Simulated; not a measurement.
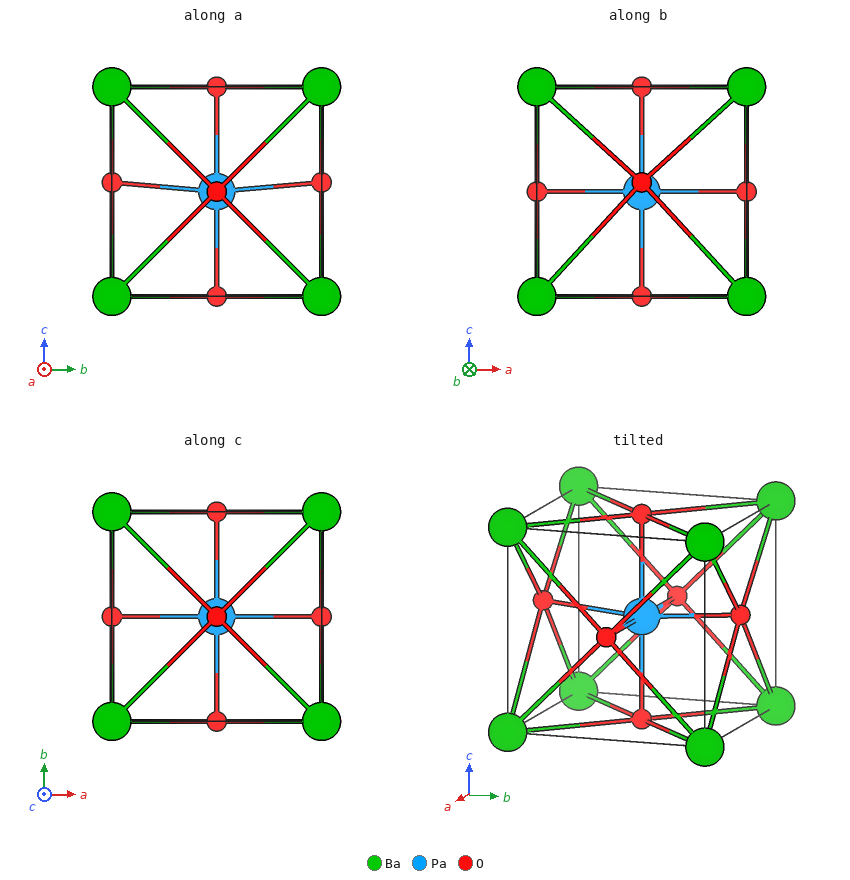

Ball-and-stick representation of a periodic structure, projected along the a axis, along the b axis, along the c axis and slightly off an axis. Lines trace the edges of the conventional unit cell.

Lattice parameters: a = 4.5403 Å, b = 4.5403 Å, c = 4.5403 Å, α = 90.000°, β = 90.000°, γ = 90.000°.

> Convert the drawing into a CIF in P1 with every atom of the cell, with free fractional coordinates to two decimals.

```cif
data_structure
_symmetry_space_group_name_H-M 'P 1'
_symmetry_Int_Tables_number 1
_cell_length_a 4.5403
_cell_length_b 4.5403
_cell_length_c 4.5403
_cell_angle_alpha 90.000
_cell_angle_beta 90.000
_cell_angle_gamma 90.000
_cell_volume 93.59
loop_
_atom_site_label
_atom_site_type_symbol
_atom_site_fract_x
_atom_site_fract_y
_atom_site_fract_z
_atom_site_occupancy
Ba1 Ba 0.00 0.00 0.00 1
Pa1 Pa 0.50 0.50 0.50 1
O1 O 0.50 0.50 0.00 1
O2 O 0.50 0.00 0.54 1
O3 O 0.00 0.50 0.50 1
```

Origin of the cell: a structure type filled with these elements by a generator (whether the compound takes this form wasn't checked). The cell was then strained or its atoms displaced on purpose. It went into a calculation with the program.

The PBE+U single point behind this (5 atoms in its input) took 15 s of wall time on 4 threads (processor not recorded). The command was `dft run input.yaml --threads 4 --pin off --max-ram 6144MiB --backend cpu --events-out ev --progress --plain --runs-dir out`. The program was a development build.
